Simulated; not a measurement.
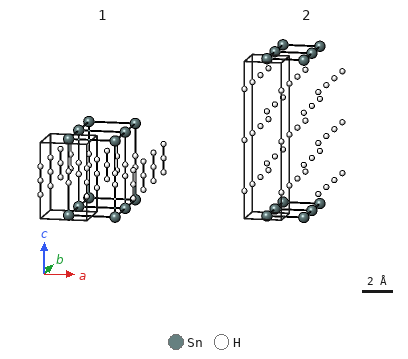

Two geometries of solid SnH$_{5}$ (a generated structure, set up in P4/mmm) (coarse preliminary run), drawn at one scale. One is the start of a relaxation, the other its converged end. Style: ball-and-stick. Shown: the cell of the calculation, repeated 2 × 3 × 1 with one cell outlined, slightly off an axis.

Computed with DFT PBE, scalar-relativistic, plane waves, PAW. (plane-wave cutoff 420 eV; k-point mesh 6 × 6 × 2; occupations gaussian; smearing width 0.1 eV; no spin polarisation; cell and atoms relaxed; force threshold 0.04 eV/Å; at most 70 steps)

Q: Which of the two is the end point?

A: Structure 1 is the relaxed one. After 23 accepted moves (25 points after the start) the energy has fallen by 9.298 eV per cell of the calculation. The largest force component goes from 0.39 to 0.003 eV/Å. The pressure goes from 4.48 to 0.13 GPa. The SCF was repeated twice at an unchanged geometry on a basis and grid sized afresh for the cell, which shifted the energy by 94.1 meV per cell of the calculation at most. The largest moves relative to the cell, 0.73 Å, are those of H atoms. Sn stays in place. The volume changes by −23.3 %, with a = b 2.558 → 3.217 Å (+25.7 %), c 10.836 → 5.254 Å (−51.5 %). Some distances before and after: H–H 3.587 → 0.783 Å, H–H 3.511 → 0.976 Å, H–Sn 3.624 → 2.236 Å, Sn–Sn 2.558 → 3.217 Å. New near contacts form: H–H (3.59 → 0.78 Å). The space group stays P4/mmm (No. 123).

Limits of the set-up: the k-point mesh may be coarse for a cell with partly filled bands.

Timing: the PBE cell relaxation behind this (6 atoms in its input) took 34 s (wall time) on one thread of Arm Neoverse V2, with a peak memory of 0.31 GiB. The command was `dft run input.yaml --threads 1 --pin off --max-ram 2560MiB --backend cpu --events-out ev --progress --plain --runs-dir out`. The host was shared with other jobs. The program was a development build.
